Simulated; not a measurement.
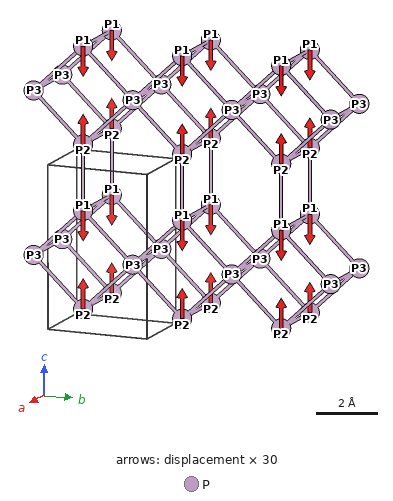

A relaxation of a crystal of P (a generated structure, set up in Pmmm). The starting structure is drawn; red arrows show the displacements (the part carried along by the change of the cell is left out), magnified 30 times.

The picture is a ball-and-stick view of the cell of the calculation, repeated 2 × 3 × 2 with one cell outlined, seen slightly off an axis.

The calculation used DFT PBE, scalar-relativistic, plane waves, PAW. Settings: plane-wave cutoff 420 eV; k-point mesh 18 × 14 × 8; occupations gaussian; smearing width 0.1 eV; no spin polarisation; cell and atoms relaxed; force threshold 0.01 eV/Å; at most 80 steps.

### What did the optimiser do to the structure, and how much energy did it gain?

The largest moves relative to the cell, 0.035 Å, are those of P1 and P2. P1 goes along −c. The drawn cell changes as follows: a 2.428 → 2.401 Å (−1.1 %), b 3.541 → 3.591 Å (+1.4 %), c 5.573 → 5.601 Å (+0.5 %); the volume changes by +0.8 %. Near-neighbour distances that change, for instance: P1–P2 2.251 → 2.332 Å, P1–P1 2.428 → 2.401 Å. The space group stays Pmmm (No. 47). After 4 accepted moves (5 points after the start) the energy has fallen by 5.2 meV per atom. The largest force component goes from 0.31 to 0.002 eV/Å. Pressure: 0.35 GPa at the start and 0.00 GPa at the end. The SCF was repeated once at an unchanged geometry on a basis and grid sized afresh for the cell, which shifted the energy by less than 0.05 meV per atom at most.

Timing: the PBE cell relaxation behind this (3 atoms in its input) took 42 s of wall time on one thread of Intel Xeon 6975P-C (Granite Rapids), with a peak memory of 0.56 GiB. Command: `dft run input.yaml --threads 1 --pin off --max-ram 2560MiB --backend cpu --events-out ev --progress --plain --runs-dir out`. The host was shared, and the program was a development build.
